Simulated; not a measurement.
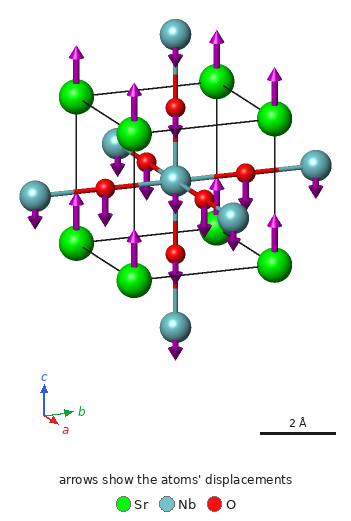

The lowest optical mode of a crystal of SrNbO3 (a generated structure), space group Pm-3m (No. 221), at the zone centre. The purple arrows are the displacements of the atoms (eigenvector over the root of the mass), of arbitrary overall length and sign. A ball-and-stick model of the cell of the calculation, seen slightly off an axis. Only the shorter bonds are drawn.

All numbers below come from DFT PBE, scalar-relativistic, plane waves, PAW.

Input
```yaml
crystal:
  lattice:
    - [4.0628720506, 0.0, 0.0]
    - [0.0, 4.0628720506, 0.0]
    - [0.0, 0.0, 4.0628720506]
  atoms:
    - { symbol: Sr, position: [0.0, 0.0, 0.0] }
    - { symbol: Nb, position: [0.5, 0.5, 0.5] }
    - { symbol: O, position: [0.5, 0.0, 0.5] }
    - { symbol: O, position: [0.5, 0.5, 0.0] }
    - { symbol: O, position: [0.0, 0.5, 0.5] }
basis:
  ecutwfc: 420
kpoints:
  mp_grid: { grid: [10, 10, 10] }
hamiltonian:
  xc: pbe
scf:
  occupations: { method: fermi_dirac, width: 0.15 }
output:
  eigenvalues: true
phonons:
  method: dfpt
  eigenvectors: true
  qmesh: [2, 2, 2]
  temperatures: { t_max: 1000, t_step: 100 }
  qpath:
    path:
      - [[0.0, 0.0, 0.0], [0.0, 0.5, 0.0], [0.5, 0.5, 0.0], [0.0, 0.0, 0.0], [0.5, 0.5, 0.5], [0.0, 0.5, 0.0]]
      - [[0.5, 0.5, 0.5], [0.5, 0.5, 0.0]]
    npoints: 8
```

Command:
```bash
dft run input.yaml --threads 1 --pin off --max-ram 2560MiB --backend cpu --events-out ev --progress --plain --runs-dir out
```

The frequencies depend somewhat on the k-mesh and the smearing.

Is the structure stable against all modes at this point?

Yes: this softest mode has a real frequency, and so have all others here. That speaks for this wave vector alone: the rest of the zone isn't judged here. This is the T₁u mode (triply degenerate; one member of the set is drawn) at 85 cm⁻¹, the lowest optical level, infrared-active by symmetry. All motion is along c; the kinetic energy is shared as Sr 61 %, Nb 20 %, O 19 %. In this calculation the crystal has no gap, so free carriers would screen its infrared response.

Limits of the set-up: an odd number of electrons was run without spin polarisation, which fails if the electron would localise.

Cost: the PBE phonon run behind this took 15 min (wall time) on one thread of Arm Neoverse V1, with a peak memory of 1.2 GiB. The host was shared, and the program was a development build.
